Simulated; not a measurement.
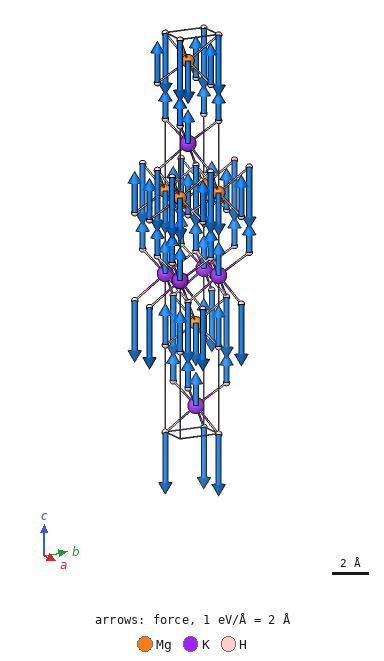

Starting geometry of a crystal of KMgH3 (built on the BiSbTe3-160 type type) with the computed forces as blue arrows. The picture is a ball-and-stick view of the conventional cell (3 times the calculation's cell), seen slightly off an axis. Lengths and directions refer to the drawn axes.

The calculation used an electronic-structure code, DFT, PBEsol, plane waves, PAW. (plane-wave cutoff 420 eV; k-point mesh 8 × 8 × 8; occupations fermi dirac; smearing width 0.03 eV; no spin polarisation; cell and atoms relaxed; force threshold 0.01 eV/Å; at most 120 steps)

Question: Is this structure relaxed? If not, where do the atoms go?

Answer: It isn't relaxed: the largest force vector, on an H atom, is 1.77 eV/Å. The final displacements follow the starting forces only in part (cosine between the two patterns 0.82). Over 9 accepted moves (11 points after the start) the energy falls by 363 meV per atom. The largest force component goes from 1.8 to 0.0011 eV/Å. The pressure goes from 5.76 to 0.00 GPa. At 2 points the geometry stayed and the basis and grid were re-selected for the new cell (energy shift of 0.6 meV per atom at most each time). An H atom moves most relative to the cell: 0.78 Å along +c. By element the largest moves are H 0.78 Å, Mg 0.73 Å, K 0.01 Å. The volume changes by +0.6 %, with a = b 3.108 → 3.331 Å (+7.2 %), c 22.744 → 19.918 Å (−12.4 %). Some distances before and after: K–Mg 4.706 → 3.406 Å, H–K 4.058 → 3.157 Å, H–K 2.182 → 2.687 Å, K–Mg 3.390 → 3.762 Å. Bond angles that change, for instance: Mg–H–Mg 92.7° → 119.8°, H–Mg–H 92.7° → 119.8°, K–H–K 90.8° → 76.6°. The space group stays R3m (No. 160). Cost: 71 s on 2 threads of AMD EPYC (Zen 3) (shared host), peak memory 0.42 GiB.
